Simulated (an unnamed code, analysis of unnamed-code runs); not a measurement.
# Can an added hole hop between O atoms in Al2O3 (R-3c)?

Question: does an added hole stay on the O atom where it is started in Al2O3 (R-3c), and if so, how high is the barrier for a hop to another O site nearby? Model: a cell of 80 host atoms.

Program: the unnamed code. Level of theory: plane-wave PAW DFT, PBEsol+U; relaxation of all atoms of a supercell at fixed charge in a uniform background; PAW set soft_1. Results are calculated unless marked as measured.

**1. The starting structure**

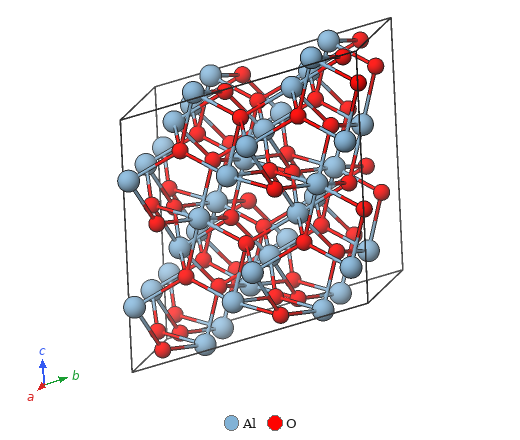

Start, viewed slightly off an axis; aluminium light blue, oxygen red. Some periodic images of atoms are drawn too.

The cell holds 80 atoms: 32 Al and 48 O. Cell: a = 10.278 Å, b = 10.278 Å, c = 10.278 Å, α = 55.3°, β = 55.3°, γ = 55.3°. It derives from Al2O3 (space group R-3c). Nearest the centre at fractional (0.674, 0.153, 0.424): Al53 at 1.35 Å, O45 at 1.37 Å, O49 at 1.37 Å, O80 at 2.19 Å, Al62 at 2.30 Å, O18 at 2.39 Å, Al44 at 2.40 Å, Al41 at 2.40 Å.

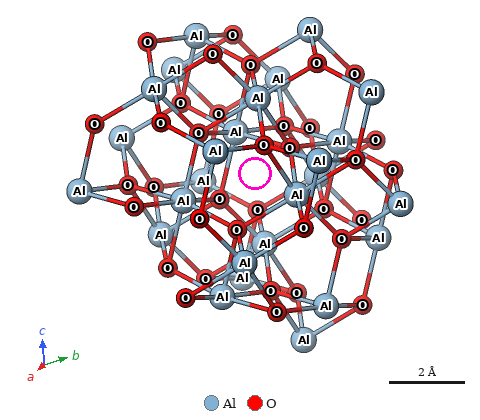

The atoms within 5 Å of the centre. A ring marks the centre wherever it is empty.

Hubbard terms: O p 7.0 eV. They were chosen, not fitted, to curb self-interaction in the shells named, the trial site's among them. The two sites are O49 and O45. The cell's shortest repeat is 9.5 Å.

**2. The cell without the carrier**

The neutral cell is relaxed first, from small random displacements, so that bond lengths and moments with the carrier can be set beside those of a relaxed cell without it.

The input, neutral.relax/input.yaml:

```yaml
crystal:
  lattice:
    - [4.77330533, 2.75586912, 8.67524507]
    - [-4.77330533, 2.75586912, 8.67524507]
    - [0.0, -5.51173823, 8.67524507]
  atoms:
    - { symbol: Al, position: [0.323977, 0.323977, 0.323977] }
    - { symbol: Al, position: [0.426023, 0.426023, 0.426023] }
    - { symbol: Al, position: [0.073977, 0.073977, 0.073977] }
    - { symbol: Al, position: [0.176023, 0.176023, 0.176023] }
    - { symbol: O, position: [0.222084, 0.027916, 0.375] }
    - { symbol: O, position: [0.472084, 0.125, 0.277916] }
    - { symbol: O, position: [0.027916, 0.375, 0.222084] }
    - { symbol: O, position: [0.375, 0.222084, 0.027916] }
    - { symbol: O, position: [0.125, 0.277916, 0.472084] }
    - { symbol: O, position: [0.277916, 0.472084, 0.125] }
    - { symbol: Al, position: [0.323977, 0.323977, 0.823977] }
    - { symbol: Al, position: [0.426023, 0.426023, 0.926023] }
    - { symbol: Al, position: [0.073977, 0.073977, 0.573977] }
    - { symbol: Al, position: [0.176023, 0.176023, 0.676023] }
    - { symbol: O, position: [0.222084, 0.027916, 0.875] }
    - { symbol: O, position: [0.472084, 0.125, 0.777916] }
    - { symbol: O, position: [0.027916, 0.375, 0.722084] }
    - { symbol: O, position: [0.375, 0.222084, 0.527916] }
    - { symbol: O, position: [0.125, 0.277916, 0.972084] }
    - { symbol: O, position: [0.277916, 0.472084, 0.625] }
    - { symbol: Al, position: [0.323977, 0.823977, 0.323977] }
    - { symbol: Al, position: [0.426023, 0.926023, 0.426023] }
    - { symbol: Al, position: [0.073977, 0.573977, 0.073977] }
    - { symbol: Al, position: [0.176023, 0.676023, 0.176023] }
    - { symbol: O, position: [0.222084, 0.527916, 0.375] }
    - { symbol: O, position: [0.472084, 0.625, 0.277916] }
    - { symbol: O, position: [0.027916, 0.875, 0.222084] }
    - { symbol: O, position: [0.375, 0.722084, 0.027916] }
    - { symbol: O, position: [0.125, 0.777916, 0.472084] }
    - { symbol: O, position: [0.277916, 0.972084, 0.125] }
    - { symbol: Al, position: [0.323977, 0.823977, 0.823977] }
    - { symbol: Al, position: [0.426023, 0.926023, 0.926023] }
    - { symbol: Al, position: [0.073977, 0.573977, 0.573977] }
    - { symbol: Al, position: [0.176023, 0.676023, 0.676023] }
    - { symbol: O, position: [0.222084, 0.527916, 0.875] }
    - { symbol: O, position: [0.472084, 0.625, 0.777916] }
    - { symbol: O, position: [0.027916, 0.875, 0.722084] }
    - { symbol: O, position: [0.375, 0.722084, 0.527916] }
    - { symbol: O, position: [0.125, 0.777916, 0.972084] }
    - { symbol: O, position: [0.277916, 0.972084, 0.625] }
    - { symbol: Al, position: [0.823977, 0.323977, 0.323977] }
    - { symbol: Al, position: [0.926023, 0.426023, 0.426023] }
    - { symbol: Al, position: [0.573977, 0.073977, 0.073977] }
    - { symbol: Al, position: [0.676023, 0.176023, 0.176023] }
    - { symbol: O, position: [0.722084, 0.027916, 0.375] }
    - { symbol: O, position: [0.972084, 0.125, 0.277916] }
    - { symbol: O, position: [0.527916, 0.375, 0.222084] }
    - { symbol: O, position: [0.875, 0.222084, 0.027916] }
    - { symbol: O, position: [0.625, 0.277916, 0.472084] }
    - { symbol: O, position: [0.777916, 0.472084, 0.125] }
    - { symbol: Al, position: [0.823977, 0.323977, 0.823977] }
    - { symbol: Al, position: [0.926023, 0.426023, 0.926023] }
    - { symbol: Al, position: [0.573977, 0.073977, 0.573977] }
    - { symbol: Al, position: [0.676023, 0.176023, 0.676023] }
    - { symbol: O, position: [0.722084, 0.027916, 0.875] }
    - { symbol: O, position: [0.972084, 0.125, 0.777916] }
    - { symbol: O, position: [0.527916, 0.375, 0.722084] }
    - { symbol: O, position: [0.875, 0.222084, 0.527916] }
    - { symbol: O, position: [0.625, 0.277916, 0.972084] }
    - { symbol: O, position: [0.777916, 0.472084, 0.625] }
    - { symbol: Al, position: [0.823977, 0.823977, 0.323977] }
    - { symbol: Al, position: [0.926023, 0.926023, 0.426023] }
    - { symbol: Al, position: [0.573977, 0.573977, 0.073977] }
    - { symbol: Al, position: [0.676023, 0.676023, 0.176023] }
    - { symbol: O, position: [0.722084, 0.527916, 0.375] }
    - { symbol: O, position: [0.972084, 0.625, 0.277916] }
    - { symbol: O, position: [0.527916, 0.875, 0.222084] }
    - { symbol: O, position: [0.875, 0.722084, 0.027916] }
    - { symbol: O, position: [0.625, 0.777916, 0.472084] }
    - { symbol: O, position: [0.777916, 0.972084, 0.125] }
    - { symbol: Al, position: [0.823977, 0.823977, 0.823977] }
    - { symbol: Al, position: [0.926023, 0.926023, 0.926023] }
    - { symbol: Al, position: [0.573977, 0.573977, 0.573977] }
    - { symbol: Al, position: [0.676023, 0.676023, 0.676023] }
    - { symbol: O, position: [0.722084, 0.527916, 0.875] }
    - { symbol: O, position: [0.972084, 0.625, 0.777916] }
    - { symbol: O, position: [0.527916, 0.875, 0.722084] }
    - { symbol: O, position: [0.875, 0.722084, 0.527916] }
    - { symbol: O, position: [0.625, 0.777916, 0.972084] }
    - { symbol: O, position: [0.777916, 0.972084, 0.625] }
basis:
  ecutwfc: 420
  xc_grid: 2
hamiltonian:
  xc: pbesol
  hubbard:
    sites: [{ species: O, l: p, u_eff: 7.0 }]
    projectors: ortho-atomic
  pseudopotentials: { kind: paw, paw: { folder: soft_1 }, xc_functional: pbe }
kpoints:
  mp_grid: { grid: [1, 1, 1] }
scf:
  occupations: { method: fermi_dirac, width: 0.01 }
  max_iter: 120
  lower_state_search: "off"
output:
  forces: true
relax:
  f_tol: 0.02
  max_steps: 70
  random_displacement: { amplitude: 0.04, seed: 7107 }
checkpoint:
  write: "../neutral.relax.run"
  compress: false
  write_wavefunctions: true
  write_every: 100000
```

The run is started by

```sh
$ dft run input.yaml --threads 4 --pin off --max-ram 9420MiB --backend cpu --events-out ev --progress --plain --runs-dir out
```

Numbers of over 12 decimals in the logs are rounded to 6 here.

What it wrote:

```text
[... repeated set-up lines and file paths are left out, and long positions are rounded to six places ...]
Engine: dft, x86_64-unknown-linux-gnu
Pseudopotentials: kind: paw
Pseudopotential: Al, paw, valence charge 3, recommended cutoff 420 eV (normal), soft_1/Al.paw
Pseudopotential: O, paw, valence charge 6, recommended cutoff 420 eV (normal), soft_1/O.paw
Functional definition: PBEsol
  exchange = pbesol_x
  correlation = pbesol_c
Crystal: 80 atoms, lattice volume = 684.717 Å³
Basis set: ecut = 420 eV, 13355 PW (Γ), exchange–correlation on 144×144×144 points (8 copies of the dense FFT grid, shifted against one another)
Bands: 272, of which v1, the nominal top of the filled ones, is band 192 counted from 1 (191 counted from 0)
Symmetry: 1 space group operations
k-points: 1
Non-local potential: Al, projectors of the file, l = 0: 2, l = 1: 2, l = 2: 1
Non-local potential: O, projectors of the file, l = 0: 2, l = 1: 2, l = 2: 1
PAW form: soft (Blöchl's): semilocal exchange-correlation on the pseudo side does not see the compensation charge
PAW frozen core: Al, regenerated for the run's functional, and the local potential with it (the file was generated under x = pbe(κ = 0.804, μ = 0.219515), c = pbe(β = 0.066725))
PAW frozen core: O, regenerated for the run's functional, and the local potential with it (the file was generated under x = pbe(κ = 0.804, μ = 0.219515), c = pbe(β = 0.066725))
PAW one-centre angular grid: Al, 110 points (default); XC on 64 Gauss nodes
PAW one-centre angular grid: O, 110 points (default); XC on 64 Gauss nodes
[...]
[... 2 atoms left out ...]
  atom  44  Al    -0.00016924    -0.00501544     0.00381893
  atom  45  O      0.00267933    -0.00379986    -0.00118094
  atom  46  O      0.00338958    -0.00077502    -0.00091413
  atom  47  O     -0.00011142     0.00221021    -0.00426356
  [... 1 atom left out ...]
  atom  49  O     -0.00477324     0.00011458    -0.00116034
  [... 3 atoms left out ...]
  atom  53  Al     0.00648119    -0.00395721    -0.00252528
  [... 8 atoms left out ...]
  atom  62  Al    -0.00125806     0.00387933     0.00043294
  [... 17 atoms left out ...]
  atom  80  O      0.00041056    -0.00051035    -0.00093267
  max |Σ_I F_I| component: 1.82e-5 eV/Å
--- Band table (eV) ---
  k-point 0: bands = ["-11.1182", "-10.1095", "-10.1093", "-9.9514", [... 264 left out ...] "20.3029", "20.3036", "20.3044", "20.4820"]
Occupation matrices written to <dir>
--- Relaxed structure (4 steps of the walk, 4 accepted, 0 SCFs on fresh bases) ---
  F+E_penalty+E_count = -43717.28049529 eV   max|allowed force component| = 1.221e-2 eV/Å
  atoms:
    - { symbol: Al, position: [0.323999, 0.323893, 0.323642] }
    - { symbol: Al, position: [0.426329, 0.426345, 0.425945] }
    [... 15 atoms left out ...]
    - { symbol: O, position: [0.375177, 0.221925, 0.528027] }
    [... 22 atoms left out ...]
    - { symbol: Al, position: [0.823987, 0.323908, 0.323663] }
    [... 2 atoms left out ...]
    - { symbol: Al, position: [0.676384, 0.176317, 0.175940] }
    - { symbol: O, position: [0.721968, 0.028402, 0.374780] }
    - { symbol: O, position: [0.971936, 0.125131, 0.278036] }
    - { symbol: O, position: [0.528407, 0.375130, 0.221627] }
    [... 1 atom left out ...]
    - { symbol: O, position: [0.625186, 0.278327, 0.471604] }
    [... 3 atoms left out ...]
    - { symbol: Al, position: [0.573965, 0.074038, 0.573575] }
    [... 8 atoms left out ...]
    - { symbol: Al, position: [0.926323, 0.926302, 0.426054] }
    [... 17 atoms left out ...]
    - { symbol: O, position: [0.778392, 0.971919, 0.624829] }
[key lines of the parts left out:]
SCF converged after 4 iterations
Free energy (F): -43717.280495 eV
Fermi energy:    9.727210 eV
```

The job ended after 24 s (4 threads of Intel Xeon at 2.80GHz (Skylake/Cascade Lake), shared host; peak memory 0.96 GiB; 78 s of CPU time).

The largest displacement from an ideal site is 0.005 Å.

(Continued in part 2 of 3.)

[Logs are printed without paths, hosts, clocks, repeated set-up lines and the standing remarks that a program may print on its own settings, such as how far it seeks lower states.]

[Hosts, paths, dates, database ids (printed as entryN), source tags and the programs' standing remarks are cut or masked in the printed files.]
